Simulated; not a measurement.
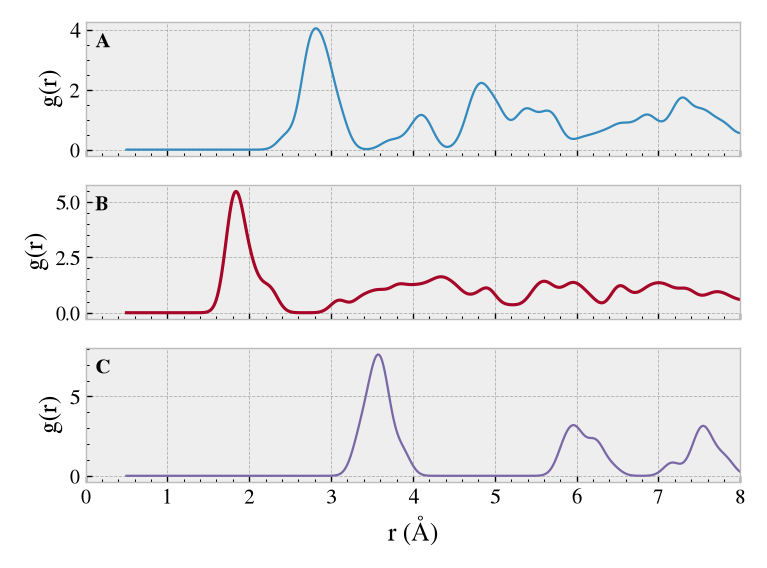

Element-resolved g(r), computed from the atomic positions of ZnWO4, each distance broadened by a Gaussian of σ = 0.10 Å. Structure used: coordinates from a relaxation (final pressure about 6.2 GPa) with the program, DFT, PAW plane waves, pbe+U; the starting structure was generated, so it need not be a known form of this composition.

```cif
data_structure
_symmetry_space_group_name_H-M 'P 1'
_symmetry_Int_Tables_number 1
_cell_length_a 4.7157
_cell_length_b 4.8751
_cell_length_c 5.7329
_cell_angle_alpha 85.792
_cell_angle_beta 88.655
_cell_angle_gamma 88.567
_cell_volume 131.37
loop_
_atom_site_label
_atom_site_type_symbol
_atom_site_fract_x
_atom_site_fract_y
_atom_site_fract_z
_atom_site_occupancy
Zn1 Zn 0.50902 0.75218 0.32276 1
Zn2 Zn 0.49167 0.24458 0.67774 1
W1 W 0.98156 0.75321 0.81271 1
W2 W 0.01897 0.24367 0.18754 1
O1 O 0.74521 0.59975 0.62192 1
O2 O 0.25496 0.90309 0.62158 1
O3 O 0.25493 0.39708 0.37871 1
O4 O 0.74555 0.09383 0.37887 1
O5 O 0.78399 0.56552 0.10469 1
O6 O 0.21968 0.92726 0.10460 1
O7 O 0.21624 0.43129 0.89581 1
O8 O 0.78087 0.06951 0.89597 1
```

Q: Which pair of elements belongs to which panel?

A: panel A is O–O (first distance 2.44 Å); panel B is W–O (first distance 1.79–1.81 Å); panel C is Zn–W (first distance 3.35 Å).

Q: Give the first two coordination shells of each pair (distances closer than 0.12 Å counted as one shell; neighbours averaged over all atoms of the first element).

A:
```
pair  first shell (Å)  neighbours in it  second shell (Å)  neighbours in the second
 O–O        2.44–2.47       0.5 O per O         2.65–3.16                      11.5
 W–O        1.79–1.93         4 O per W              2.06                         1
Zn–W             3.35        1 W per Zn         3.47–3.71                         6
```

Timing: the run behind this (12 atoms in its input) needed 2.1 min on 2 threads of Intel Xeon Platinum 8488C (Sapphire Rapids), with a peak memory of 0.74 GiB. Launch command: `dft run input.yaml --threads 2 --pin off --max-ram 4096MiB --backend cpu --events-out ev --progress --plain --runs-dir out`. The host was shared with other jobs. The program was a development build.
